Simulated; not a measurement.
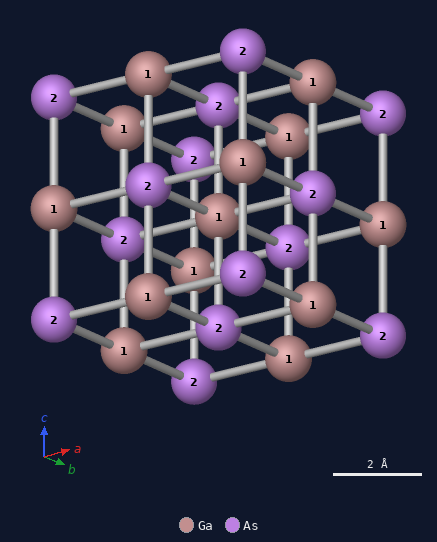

**Figure 1.** The input geometry (ball-and-stick view of the cell 4 times as large as that of the calculation, set on its symmetry axes, seen at an oblique angle; atoms are numbered from 1 in the order of the input). An atom can appear more than once, as a periodic image. Near neighbours in the periodic cell (some may lie outside the picture): Ga has 6 As at 2.70 Å; As has 6 Ga at 2.70 Å.

Run report: GaAs, geometry relaxation

System: GaAs (Fm-3m, 2 atoms in the cell).
Method: DFT PBE, scalar-relativistic, plane waves, PAW, no spin polarisation.

The structure was made by a generator, so it may or may not be a known phase. Figures and captions count atoms from 1; the log counts them from 0 in places.

The program's output:
```
Engine: dft, aarch64-unknown-linux-gnu
Pseudopotentials: kind: paw
Pseudopotential: Ga, paw, valence charge 13, recommended cutoff 420 eV (normal), Ga.paw
Pseudopotential: As, paw, valence charge 15, recommended cutoff 420 eV (normal), As.paw
Functional definition: PBE
  parameter kappa = 0.804
  parameter beta = 0.06672455060314922
  exchange = pbe_x(kappa = kappa, mu = beta*pi^2/3)
  correlation = pbe_c(beta = beta)
Crystal: 2 atoms, lattice volume = 39.223 Å³
Basis set: ecut = 420 eV, 749 PW (Γ), exchange–correlation on 54×54×54 points (8 copies of the dense FFT grid, shifted against one another)
Bands: 18, of which v1, the nominal top of the filled ones, is band 14 counted from 1 (13 counted from 0)
Symmetry: 48 space group operations
Space group: Fm-3m (ITA 225), of the structure as read, at distance tolerance 3.4e-5 Å
k-points: 195 of 5832
Non-local potential: Ga, projectors of the file, l = 0: 2, l = 1: 2, l = 2: 3, l = 3: 1
Non-local potential: As, projectors of the file, l = 0: 2, l = 1: 2, l = 2: 3, l = 3: 1
PAW form: soft (Blöchl's): semilocal exchange-correlation on the pseudo side does not see the compensation charge
PAW one-centre angular grid: Ga, 590 points (default); XC on 64 Gauss nodes
PAW one-centre angular grid: As, 590 points (default); XC on 64 Gauss nodes
Initial density: superposition of atomic densities (neutral atoms: chi_scale 0, normalization atom), corrected by the library's trained network
Initial wavefunctions: pseudopotential atomic-orbital guess
Functional: x = pbe(κ = 0.804, μ = 0.2195149727645171), c = pbe(β = 0.06672455060314922)
SCF iter   1: F=—  HF=-8639.212399 eV  |F-HF|=—  |Δ(HF+E_count)|=         —  Δρ=2.72e-3  dr2=4.35e-3  ethr=1.77e-3  ⟨swp⟩=5.2  Hψ=15506  notcnv=0
preconditioner: auto → Kerker (q_TF=auto, 2.579 Å⁻¹)  [metal: Δε(μ)=0.010 eV  Ē_g=15.400 eV  σ=0.100 eV  W_gap=0.06  n_scr=14 (ndim 8)  ℏωp=25.2 eV  f_vac=0.000  D(μ)=1.26/eV (n_scr^D=14)]
SCF iter   2: F=—  HF=-8639.211191 eV  |F-HF|=—  |Δ(HF+E_count)|=   1.21e-3  Δρ=1.68e-3  dr2=1.44e-3  ethr=1.55e-5  ⟨swp⟩=1.4  Hψ=5213  notcnv=0
SCF iter   3: F=—  HF=-8639.211014 eV  |F-HF|=—  |Δ(HF+E_count)|=   1.77e-4  Δρ=7.59e-4  dr2=1.69e-4  ethr=5.14e-6  ⟨swp⟩=2.0  Hψ=5215  notcnv=0
SCF iter   4: F=—  HF=-8639.210866 eV  |F-HF|=—  |Δ(HF+E_count)|=   1.48e-4  Δρ=2.85e-4  dr2=1.86e-5  ethr=6.05e-7  ⟨swp⟩=2.0  Hψ=5256  notcnv=0
SCF iter   5: F=—  HF=-8639.210870 eV  |F-HF|=—  |Δ(HF+E_count)|=   4.61e-6  Δρ=8.52e-5  dr2=3.38e-6  ethr=6.66e-8  ⟨swp⟩=2.1  Hψ=5476  notcnv=0
SCF iter   6: F=—  HF=-8639.210871 eV  |F-HF|=—  |Δ(HF+E_count)|=   6.81e-7  Δρ=2.51e-5  dr2=3.57e-7  ethr=1.21e-8  ⟨swp⟩=2.0  Hψ=6176  notcnv=0
SCF iter   7: F=—  HF=-8639.210871 eV  |F-HF|=—  |Δ(HF+E_count)|=   1.00e-7  Δρ=2.54e-5  dr2=1.68e-7  ethr=3.57e-10  ⟨swp⟩=8.8  Hψ=26289  notcnv=0
SCF iter   8: F=-8639.210871 eV  HF=-8639.210871 eV  |F-HF|=1.08e-8  |Δ(HF+E_count)|=   8.84e-8  Δρ=4.42e-6  dr2=6.39e-9  ethr=3.57e-10  ⟨swp⟩=7.1  Hψ=20689  notcnv=0
SCF 1 converged in 8 iterations: F = -8639.210871 eV  dr2 = 6.39e-9
  greatest PAW one-centre occupation: 0.999 electrons in one spin orbital (limit 2), on the As atom at site 1 (counted from 0), in its partial waves of l = 2
relax step   1: F+E_penalty+E_count = -8639.21087092 eV  Δ(F+E_penalty+E_count) = +0.000e0 eV  max|allowed force component| = 1.826e-29 eV/Å  Δτ_max = 0.0000 Å  P = -0.073 GPa  Ω = 39.223 Å³  (8 SCF iters, dr2 threshold 1.00e-7 eV, accepted)
Crystal: 2 atoms, lattice volume = 39.175 Å³
Initial density: handed on by an earlier stage of this run
Initial wavefunctions: those handed on with the density
iter 1 solved again at ethr=1.21e-9 eV; its pass at ethr=3.10e-3 eV (dr2=3.38e-7 eV) is discarded
SCF iter   1: F=—  HF=-8639.210891 eV  |F-HF|=—  |Δ(HF+E_count)|=         —  Δρ=3.33e-5  dr2=3.12e-7  ethr=1.21e-9  ⟨swp⟩=2.9  Hψ=19902  notcnv=0
preconditioner: auto → Kerker (q_TF=auto, 2.580 Å⁻¹)  [metal: Δε(μ)=0.010 eV  Ē_g=15.380 eV  σ=0.100 eV  W_gap=0.06  n_scr=14 (ndim 8)  ℏωp=25.2 eV  f_vac=0.000  D(μ)=1.30/eV (n_scr^D=14)]
SCF iter   2: F=—  HF=-8639.210891 eV  |F-HF|=—  |Δ(HF+E_count)|=   1.54e-7  Δρ=2.17e-5  dr2=1.35e-7  ethr=1.11e-9  ⟨swp⟩=1.0  Hψ=3510  notcnv=0
SCF iter   3: F=—  HF=-8639.210891 eV  |F-HF|=—  |Δ(HF+E_count)|=   4.98e-8  Δρ=6.06e-6  dr2=1.21e-8  ethr=4.77e-11  ⟨swp⟩=5.4  Hψ=21445  notcnv=0
SCF iter   4: F=-8639.210891 eV  HF=-8639.210891 eV  |F-HF|=1.40e-9  |Δ(HF+E_count)|=   2.48e-9  Δρ=2.44e-6  dr2=2.71e-9  ethr=4.32e-11  ⟨swp⟩=6.5  Hψ=18379  notcnv=0
SCF 2 converged in 4 iterations: F = -8639.210891 eV  dr2 = 2.71e-9
relax step   2: F+E_penalty+E_count = -8639.21089138 eV  Δ(F+E_penalty+E_count) = -2.045e-5 eV  max|allowed force component| = 4.049e-29 eV/Å  Δτ_max = 0.0000 Å  P = +0.013 GPa  Ω = 39.175 Å³  energy of the carried Pulay correction = +1.140e-5 eV  (4 SCF iters, dr2 threshold 1.34e-8 eV, accepted)
Initial wavefunctions: pseudopotential atomic-orbital guess (no wavefunctions were taken with the density)
iter 1 solved again at ethr=5.76e-8 eV; its pass at ethr=3.10e-3 eV (dr2=1.61e-5 eV) is discarded
SCF iter   1: F=—  HF=-8639.210880 eV  |F-HF|=—  |Δ(HF+E_count)|=         —  Δρ=3.09e-6  dr2=2.90e-9  ethr=5.76e-8  ⟨swp⟩=2.9  Hψ=23728  notcnv=0
eigensolver tolerance schedule: the retry pair's looser diagonalisation over-reported the residual by 5552.29 of it (diagonalisation noise at 0.12 of the residual, at the tolerance the schedule requests for it); recorded, not acted on — ethr = c·dr2/N_el stays at c = 1.0e-1
SCF iter   2: F=—  HF=-8639.210881 eV  |F-HF|=—  |Δ(HF+E_count)|=   7.47e-7  Δρ=2.33e-6  dr2=1.66e-9  ethr=1.04e-11  ⟨swp⟩=2.3  Hψ=6558  notcnv=0
SCF iter   3: F=—  HF=-8639.210881 eV  |F-HF|=—  |Δ(HF+E_count)|=  8.29e-10  Δρ=1.03e-6  dr2=5.12e-10  ethr=5.93e-12  ⟨swp⟩=1.9  Hψ=4378  notcnv=0
SCF iter   4: F=—  HF=-8639.210881 eV  |F-HF|=—  |Δ(HF+E_count)|=  3.78e-10  Δρ=3.22e-7  dr2=5.38e-11  ethr=1.83e-12  ⟨swp⟩=2.0  Hψ=5243  notcnv=0
SCF iter   5: F=-8639.210881 eV  HF=-8639.210881 eV  |F-HF|=1.46e-11  |Δ(HF+E_count)|=  3.82e-11  Δρ=1.40e-7  dr2=5.83e-12  ethr=1.00e-12  ⟨swp⟩=5.2  Hψ=15249  notcnv=0
SCF 3 converged in 5 iterations: F = -8639.210881 eV  dr2 = 5.83e-12
relax step   3: F+E_penalty+E_count = -8639.21088069 eV  Δ(F+E_penalty+E_count) = +1.069e-5 eV  max|allowed force component| = 5.167e-29 eV/Å  Δτ_max = 0.0000 Å  P = +0.013 GPa  Ω = 39.175 Å³  stress off target by 1.27e-2 GPa  SCF on the basis re-selected at this cell (its energy is not comparable with the rows above)  (5 SCF iters)
```

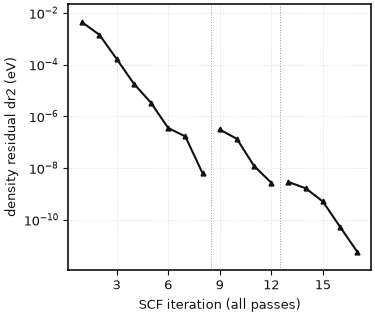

**Figure 2.** Convergence of the self-consistent field: density residual dr2 against the SCF iteration. The dotted lines part the SCF passes of the relaxation: geometry steps, rejected trials and re-solves on a re-selected basis. The passes take 8, 4 and 5 iterations.

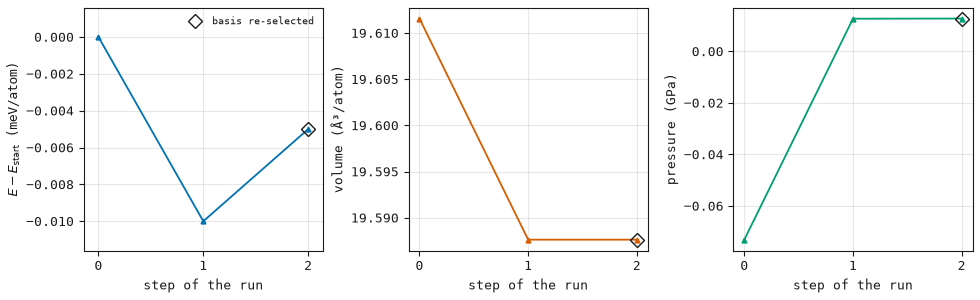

**Figure 3.** Progress of the relaxation, step by step (the first geometry is step 0 here and step 1 in the log). After 1 geometry step the energy has fallen by next to nothing (0.0 meV per atom). All forces vanish by symmetry, so only the cell relaxes. Pressure: −0.07 GPa at the start and 0.01 GPa at the end. No atom moves by more than 0.005 Å relative to the cell. A last SCF at the same geometry on a re-selected plane-wave basis shifts the energy by +0.0 meV per atom.

```
basis re-selected at this cell: Δ(F+E_penalty+E_count) = +1.069e-5 eV, ΔP = +0.000 GPa vs the last step (what re-selecting the basis moved, of the pressure what is left beyond the Pulay correction that the steps carried, after the strain that the cell walked since its last selection, with what the two solves' SCF thresholds leave and, on support functions, any second-order correction that the steps lacked; it is no measure of the basis error at this ecutwfc). This SCF's stress stands 1.27e-2 GPa from its target on what of the cell is left free (relax.cell.stress_tol is 5.00e-2 GPa) and its largest allowed force component is 5.17e-29 eV/Å (relax.f_tol is 1.00e-2 eV/Å): within both
SCF converged after 5 iterations
Free energy (F): -8639.210881 eV
Harris-Foulkes:  -8639.210881 eV  (|F-HF|=1.46e-11)
Internal energy: -8639.204373 eV  (E = F + TS)
E sigma→0 (E₀):  -8639.207627 eV
Entropy (-TS):   -0.006508 eV (-3.254 meV/atom)
Fermi energy:    10.116101 eV
--- Per-component energies (eV) ---
  E_band       = -258.945927
  E_kinetic    = 217.696717
  E_local      = -3402.853026  (includes V_loc(G=0)·N_el)
  E_nonlocal   = -246.570744
  E_hartree    = 1743.723774
  E_xc         = -148.123657
  E_vxc        = -136.950806  (∫ρ·V_xc dr)
  E_paw        = -3823.087301  (= ΣΔE_a)
  E_vpaw       = -177.715353  (= ΣTr[D̂ρ^β])
  E_aug_tail   = -0.000140  (compensation charges beyond the density's cutoff)
  E_ewald      = -2979.989996
  E_smearing   = -0.006508  (= −TS)
  E_closure    = -0.000000  (closes the sum)
  Σ components = -8639.210881   (vs F -8639.210881, Δ=0.00e0)
--- Forces (eV/Å), atoms counted from 1 ---
  atom   1  Ga     0.00000000    -0.00000000     0.00000000
  atom   2  As    -0.00000000     0.00000000    -0.00000000
  max |Σ_I F_I| component: 9.86e-29 eV/Å
--- Stress (GPa, compression-positive) ---
        0.012739      -0.000000      -0.000000
       -0.000000       0.012739      -0.000000
       -0.000000      -0.000000       0.012739
  P = ⅓ Tr σ = 0.0127 GPa (0.127 kbar)
--- Band table (eV; the first three rows and the last of 195) ---
  k-point 0: bands = ["-25.2474", "-25.2474", "-25.2410", "-25.2410", "-25.2410", "-4.6089", "-4.6089", "-4.5909", "-4.5909", "-4.5909", "-2.9549", "9.9998", "10.1690", "10.1690", "10.1690", "17.4657", "17.4657", "17.4657"]
  k-point 1: bands = ["-25.2474", "-25.2474", "-25.2410", "-25.2410", "-25.2410", "-4.6096", "-4.6096", "-4.5910", "-4.5903", "-4.5903", "-2.9139", "9.1018", "10.1657", "10.1657", "10.9737", "17.1311", "17.2863", "17.2863"]
  k-point 2: bands = ["-25.2474", "-25.2474", "-25.2409", "-25.2408", "-25.2408", "-4.6119", "-4.6119", "-4.5914", "-4.5881", "-4.5881", "-2.7916", "8.0747", "10.1590", "10.1590", "11.7115", "16.6083", "16.6083", "16.6333"]
  k-point 194: bands = ["-25.2482", "-25.2465", "-25.2403", "-25.2396", "-25.2379", "-4.7327", "-4.6152", "-4.5880", "-4.5767", "-4.5474", "0.2815", "4.5135", "5.5889", "6.0542", "12.1595", "14.5506", "17.0777", "18.4728"]
--- Relaxed structure (2 steps of the walk, 2 accepted, 1 SCFs on fresh bases) ---
  F+E_penalty+E_count = -8639.21088069 eV   max|allowed force component| = 5.167e-29 eV/Å   (the final SCF, on the basis selected at the relaxed cell)
  cell:  # Å, volume = 39.1752 Å³
    - [-5.891523913035527e-35, 2.6956317212991885, 2.6956317212991885]
    - [2.6956317212991885, -7.643058049343386e-35, 2.6956317212991885]
    - [2.6956317212991885, 2.6956317212991885, -8.439209929483321e-35]
  atoms:
    - { symbol: Ga, position: [0.49999999999999994, 0.49999999999999994, 0.49999999999999994] }
    - { symbol: As, position: [-1.5692263845105737e-37, 1.3367484016201182e-37, 1.5692263845105737e-37] }
```

Trajectory as extended XYZ (Å, eV, eV/Å), 3 frames, from step=1 to step=3:
```
2
Lattice="0.0000 2.6967 2.6967 2.6967 0.0000 2.6967 2.6967 2.6967 0.0000" Properties=species:S:1:pos:R:3:forces:R:3 step=1 energy=-8639.21087 pressure_GPa=-0.07
Ga    2.6967    2.6967    2.6967    0.0000   0.0000   0.0000
As    0.0000    0.0000    0.0000    0.0000   0.0000   0.0000
2
Lattice="0.0000 2.6956 2.6956 2.6956 0.0000 2.6956 2.6956 2.6956 0.0000" Properties=species:S:1:pos:R:3:forces:R:3 step=2 energy=-8639.21089 pressure_GPa=0.01
Ga    2.6956    2.6956    2.6956    0.0000   0.0000   0.0000
As    0.0000    0.0000    0.0000    0.0000   0.0000   0.0000
2
Lattice="0.0000 2.6956 2.6956 2.6956 0.0000 2.6956 2.6956 2.6956 0.0000" Properties=species:S:1:pos:R:3:forces:R:3 step=3 energy=-8639.21088 pressure_GPa=0.01
Ga    2.6956    2.6956    2.6956    0.0000   0.0000   0.0000
As    0.0000    0.0000    0.0000    0.0000   0.0000   0.0000
```

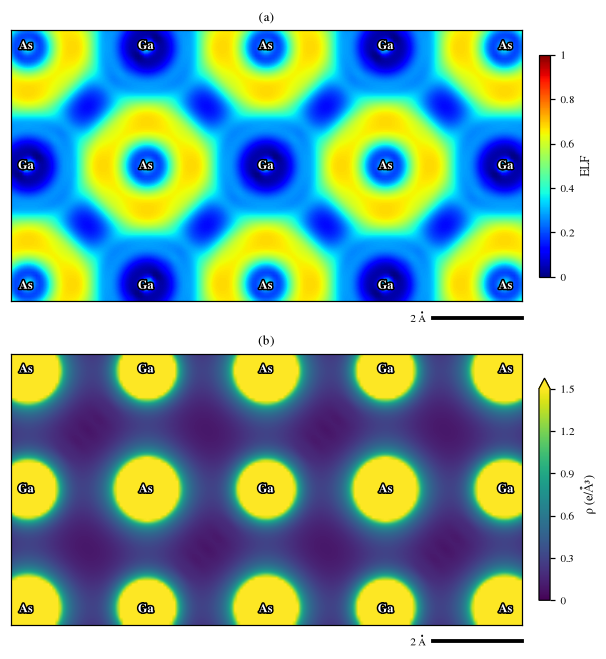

**Figure 4.** (a) ELF; (b) valence pseudo-density on the (010) plane of the conventional cell. The section cuts through Ga and As sites. Ga–As (2.70 Å): the density is about 0.31 e/Å³ at the midpoint; the ELF is about 0.60 at the midpoint. Away from the nuclei the density in this plane falls to 0.08 e/Å³ at its lowest. The plotted fields are those of the smooth pseudo-waves, so they aren't physical inside the PAW spheres.

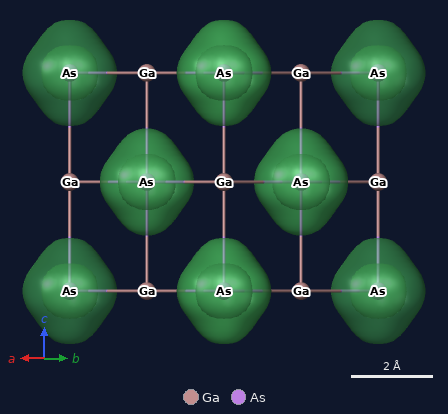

**Figure 5.** Isosurface of the ELF at 0.6 (green), seen along [110]. Only the valence region is drawn (cores and ρ < 0.01 e/Å³ removed). Sticks mark near contacts. The outline is the cell set on symmetry axes. Profiles from the grid: Ga–As (2.70 Å): the ELF is about 0.60 at the midpoint.

The run was set up as follows.

Input file:
```yaml
crystal:
  lattice:
    - [0.0, 2.6967298694, 2.6967298694]
    - [2.6967298694, 0.0, 2.6967298694]
    - [2.6967298694, 2.6967298694, 0.0]
  atoms:
    - { symbol: Ga, position: [0.5, 0.5, 0.5] }
    - { symbol: As, position: [0.0, 0.0, 0.0] }
basis:
  ecutwfc: 420
kpoints:
  mp_grid: { grid: [18, 18, 18] }
hamiltonian:
  xc: pbe
scf:
  occupations: { method: gaussian, width: 0.1 }
output:
  forces: true
  stress: true
  eigenvalues: true
  write_density: true
  write_potential: true
  elf: true
  volumetric_format: npy
relax:
  adjacent_minimum: "off"
  f_tol: 0.01
  max_steps: 80
  cell: { stress_tol: 0.05 }
```

Run as:
```bash
dft run input.yaml --threads 1 --pin off --max-ram 2560MiB --backend cpu --events-out ev --progress --plain --runs-dir out
```

Key numbers:

```tsv
quantity	value
outcome	converged
space group (tolerance 0.01 Å)	Fm-3m (225)
electrons treated	28
free energy	−8639.2109 eV
Fermi energy	10.116 eV
gap on the k-point mesh	none (metallic)
pressure	0.01 GPa
final volume	39.18 Å³
largest force (length of the vector) at the end	under 0.001 eV/Å
final cell	a = 3.812 Å, b = 3.812 Å, c = 3.812 Å, α = 60.00°, β = 60.00°, γ = 60.00°
hardware	1 thread of Arm Neoverse V2, 240 GiB of memory available, shared host
wall time	26 s
peak memory	0.42 GiB
```
